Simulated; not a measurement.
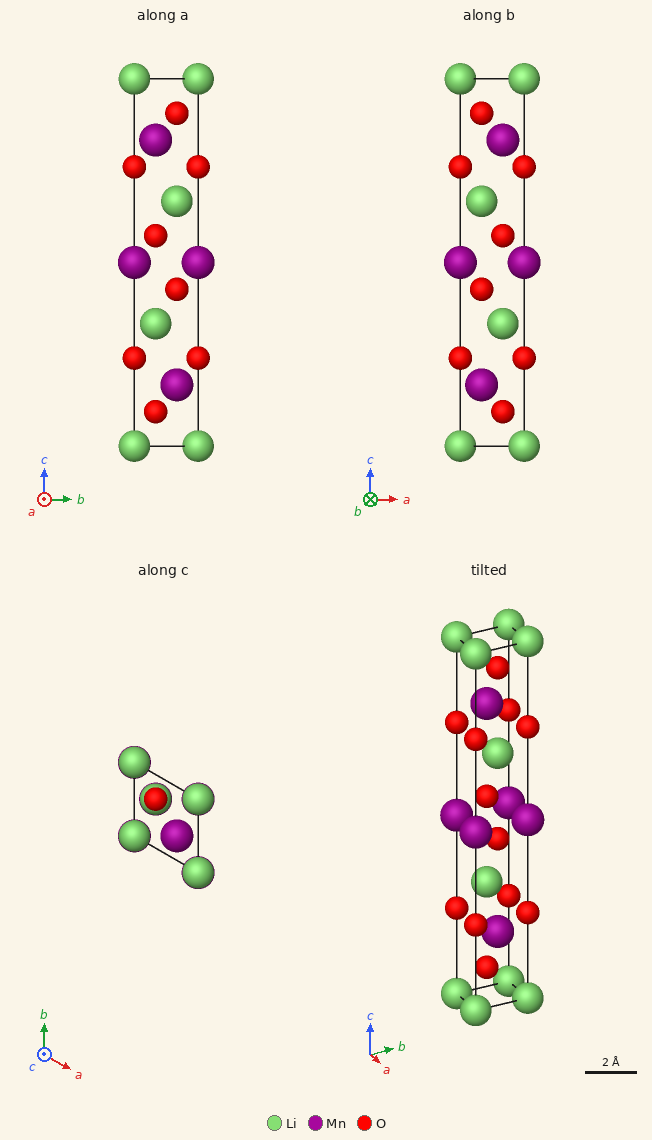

We look at a spheres-only model of the crystal along the a axis, along the b axis, along the c axis and slightly off an axis. One conventional unit cell is framed, with atoms on its boundary repeated.

Lattice parameters: a = 2.9058 Å, b = 2.9058 Å, c = 14.5047 Å, α = 90.000°, β = 90.000°, γ = 120.000°.

Express the structure as a CIF in P1 with every atom of the cell, with free fractional coordinates to two decimals.

Answer.
```cif
data_structure
_symmetry_space_group_name_H-M 'P 1'
_symmetry_Int_Tables_number 1
_cell_length_a 2.9058
_cell_length_b 2.9058
_cell_length_c 14.5047
_cell_angle_alpha 90.000
_cell_angle_beta 90.000
_cell_angle_gamma 120.000
_cell_volume 106.06
loop_
_atom_site_label
_atom_site_type_symbol
_atom_site_fract_x
_atom_site_fract_y
_atom_site_fract_z
_atom_site_occupancy
Li1 Li 0.00 0.00 0.00 1
Mn1 Mn 0.6667 0.3333 0.8333 1
O1 O 0.3333 0.6667 0.91 1
O2 O 0.00 0.00 0.76 1
Li2 Li 0.6667 0.3333 0.3333 1
Mn2 Mn 0.3333 0.6667 0.1667 1
O3 O 0.00 0.00 0.24 1
O4 O 0.6667 0.3333 0.09 1
Li3 Li 0.3333 0.6667 0.6667 1
Mn3 Mn 0.00 0.00 0.50 1
O5 O 0.6667 0.3333 0.57 1
O6 O 0.3333 0.6667 0.43 1
```

About the cell: it is a generated cell, made by putting these elements into a known structure type (the compound may or may not exist in this form), and it is unrelaxed. It was run through an electronic-structure code as a DFT input.

At this level of theory the cell isn't at rest (compressed, at 19 GPa and force components up to 1.6 eV/Å), so its distances can differ from those at equilibrium, the more so the softer the solid.

Timing: the run behind this (8 atoms in its input) needed 3.3 min (wall time) on one thread (processor not recorded). The program was a development build.
